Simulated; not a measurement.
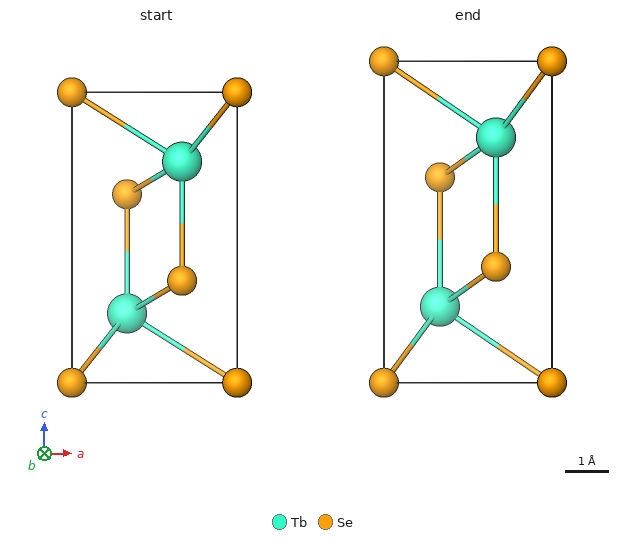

The structure of a crystal of Tb2Se3 (a generated structure, set up in P-3m1) (coarse preliminary run) before (left) and after (right) a relaxation, at one scale.

Style: ball-and-stick. Shown: the cell of the calculation, along the b axis.

The calculation used an electronic-structure code, DFT PBE, scalar-relativistic, plane waves, PAW; 4f electrons in the core of a trivalent norm-conserving potential.

Input file:
```yaml
crystal:
  lattice:
    - [4.4785926, 0.0, 0.0]
    - [-2.2392963, 3.87857497, 0.0]
    - [0.0, 0.0, 6.82120248]
  atoms:
    - { symbol: Tb, position: [0.66666667, 0.33333333, 0.76130772] }
    - { symbol: Tb, position: [0.33333333, 0.66666667, 0.23869228] }
    - { symbol: Se, position: [0.66666667, 0.33333333, 0.35111162] }
    - { symbol: Se, position: [0.33333333, 0.66666667, 0.64888838] }
    - { symbol: Se, position: [0.0, 0.0, 0.0] }
basis:
  ecutwfc: 690
kpoints:
  mp_grid: { grid: [6, 6, 4] }
hamiltonian:
  xc: pbe
  pseudopotentials:
    kind: paw
    paw: { Tb: "pseudopotentials/pbe/nc/lanthanide_3plus/Tb.nc.paw" }
scf:
  occupations: { method: gaussian, width: 0.1 }
  lower_state_search: "off"
output:
  forces: true
  stress: true
  eigenvalues: true
relax:
  adjacent_minimum: "off"
  f_tol: 0.04
  max_steps: 70
  cell: { stress_tol: 0.4 }
```

Run as
```bash
dft run input.yaml --threads 1 --pin off --max-ram 2560MiB --backend cpu --events-out ev --progress --plain --runs-dir out
```

Describe what moved and what it gained.

Over 5 accepted moves (6 points after the start) the energy falls by 113 meV per atom. Largest force component: 0.67 eV/Å at the start, 0.0051 eV/Å at the end. Pressure: 11.08 GPa at the start and 0.10 GPa at the end. The SCF was repeated once at an unchanged geometry on a basis and grid sized afresh for the cell, which shifted the energy by 1.1 meV per atom at most. The largest moves relative to the cell, 0.073 Å, are those of Se3 and Se4. Se4 goes along −c. By element the largest moves are Se 0.073 Å, Tb 0.015 Å. Cell: a = b 4.479 → 4.557 Å (+1.7 %), c 6.821 → 7.548 Å (+10.7 %). Volume +14.5 %. Among the contacts that change: Tb1–Se3 2.798 → 3.037 Å, Tb1–Se5 3.056 → 3.180 Å, Tb1–Se4 2.697 → 2.792 Å. Among the angles between lasting bonds that change: Tb1–Se3–Tb2 106.5° → 109.6°, Tb2–Se3–Tb2 112.3° → 109.3°, Tb1–Se5–Tb2 85.7° → 88.5°. The space group stays P-3m1 (No. 164).

Run time: the PBE cell relaxation behind this (5 atoms in its input) took 3.9 min of wall time on one thread of Intel Xeon at 2.5 GHz (Skylake/Cascade Lake), with a peak memory of 0.57 GiB. The host was shared with other jobs. The program was a development build.
